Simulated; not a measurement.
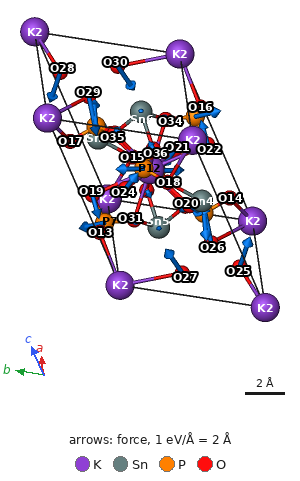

Starting geometry of solid KSn$_{2}$P$_{3}$O$_{12}$ (a generated structure, set up in R-3) with the computed forces as blue arrows. Style: ball-and-stick. Shown: the reduced cell, from a free direction. Lengths and directions refer to the drawn axes.

All numbers below come from DFT, PBE, plane-wave PAW, default files, scalar-relativistic. Set-up: plane-wave cutoff 420 eV; k-point mesh 3 × 3 × 3; occupations fermi dirac; smearing width 0.02 eV; no spin polarisation; atoms relaxed in a fixed cell; force threshold 0.02 eV/Å; at most 60 steps.

### Is this structure relaxed? If not, where do the atoms go?

It isn't relaxed: the largest force vector, on O atoms, is 1.07 eV/Å. The final displacements follow the starting forces only in part (cosine between the two patterns 0.36). The energy falls by 6.0 meV per atom in 5 accepted moves (6 points after the start). The largest force component goes from 0.98 to 0.0085 eV/Å. 1 step only repeated the SCF at the same geometry. The largest moves, 0.091 Å, are those of O atoms. Largest moves by element: O 0.091 Å, Sn 0.029 Å, P 0.015 Å. K stays in place. The cell stays as it was. Among the contacts that change: O–P 1.575 → 1.545 Å, K–O 2.723 → 2.752 Å, K–O 3.402 → 3.381 Å, O–Sn 2.092 → 2.073 Å. Among the angles between lasting bonds that change: Sn–O–P 133.9° → 137.4°, Sn–O–P 140.8° → 144.0°. The space group stays R-3 (No. 148). The run took 54 s on 4 threads of Arm Neoverse V2, on a shared host, peak memory 2.1 GiB.
